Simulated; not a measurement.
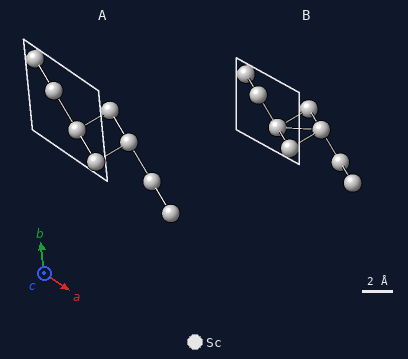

Two geometries of a crystal of Sc (built on the alpha-gallium_64 type), drawn at one scale. One is the start of a relaxation, the other its converged end. Style: ball-and-stick. Shown: the cell of the calculation, repeated 2 × 1 × 1 with one cell outlined, along the c axis.

Theory: DFT PBE, scalar-relativistic, plane waves, PAW. Set-up: plane-wave cutoff 420 eV; k-point mesh 10 × 10 × 8; occupations gaussian; smearing width 0.1 eV; no spin polarisation; cell and atoms relaxed; force threshold 0.01 eV/Å; at most 80 steps.

Which geometry has the lower energy?

Structure A is the relaxed one. Case: alpha-gallium type (Cmce, No. 64). After 15 accepted moves (17 points after the start) the energy has fallen by 718 meV per atom. The largest force component goes from 0.21 to 0.00068 eV/Å. The pressure goes from 3.32 to 0.00 GPa. The SCF was repeated twice at an unchanged geometry on a basis and grid sized afresh for the cell, which shifted the energy by 23.4 meV per atom at most. The largest moves relative to the cell, 0.31 Å, are those of Sc atoms. The volume changes by −4.6 %, with a = b 4.909 → 6.220 Å (+26.7 %), c 4.996 → 3.404 Å (−31.9 %), γ 118.9° → 130.2°. Some distances before and after: Sc–Sc 4.996 → 3.404 Å, Sc–Sc 4.123 → 3.124 Å, Sc–Sc 3.092 → 3.640 Å, Sc–Sc 2.696 → 3.114 Å. New near contacts form: Sc–Sc (4.12 → 3.12 Å). Bond angles that change, for instance: Sc–Sc–Sc 113.1° → 67.9°, Sc–Sc–Sc 106.5° → 146.0°, Sc–Sc–Sc 118.2° → 107.7°. The space group (tolerance 0.01 Å) goes from Cmce (No. 64) to Fmmm (No. 69).

Cost: the PBE cell relaxation behind this (4 atoms in its input) needed 3.4 min (wall time) on one thread (processor not recorded). The program was a development build.
